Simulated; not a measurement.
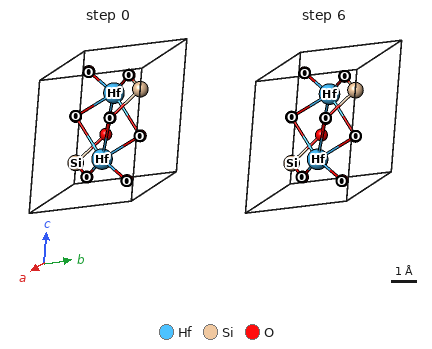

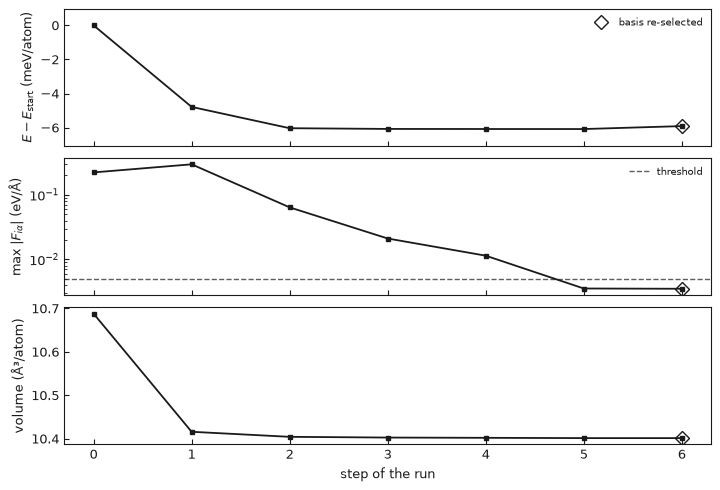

First and last geometry of a relaxation of crystalline HfSiO4 (built on the monoclinic host type), with the history of the run. The picture is a ball-and-stick view of the cell of the calculation, seen slightly off an axis.

All numbers below come from an electronic-structure code, DFT, r2SCAN, plane waves, PAW. Set-up: plane-wave cutoff 500 eV; k-point mesh 4 × 6 × 4; occupations fermi dirac; smearing width 0.02 eV; no spin polarisation; cell and atoms relaxed; force threshold 0.005 eV/Å.

**Did the run converge, and what did it change?**

It converged. The largest moves relative to the cell, 0.010 Å, are those of O atoms. By element the largest moves are O 0.010 Å, Hf 0.004 Å, Si 0.003 Å. Cell: a 5.290 → 5.254 Å (−0.7 %), b 4.702 → 4.653 Å (−1.0 %), c 5.437 → 5.384 Å (−1.0 %). Volume −2.7 %. Near-neighbour distances that change, for instance: Hf–Hf 3.439 → 3.407 Å, Hf–Hf 3.397 → 3.366 Å, Hf–O 2.311 → 2.282 Å, Hf–O 2.275 → 2.248 Å. The space group stays P-1 (No. 2). The energy falls by 5.9 meV per atom in 5 accepted moves (6 points after the start). The largest force component goes from 0.22 to 0.0035 eV/Å. Pressure: −6.50 GPa at the start and 0.02 GPa at the end. The SCF was repeated once at an unchanged geometry on a basis and grid sized afresh for the cell, which shifted the energy by 0.2 meV per atom at most. The run took 26 s on 1 × NVIDIA H100 80GB HBM3 with 2 threads of AMD EPYC 7R13 Processor (Zen 3) (shared host), peak memory 1.2 GiB.
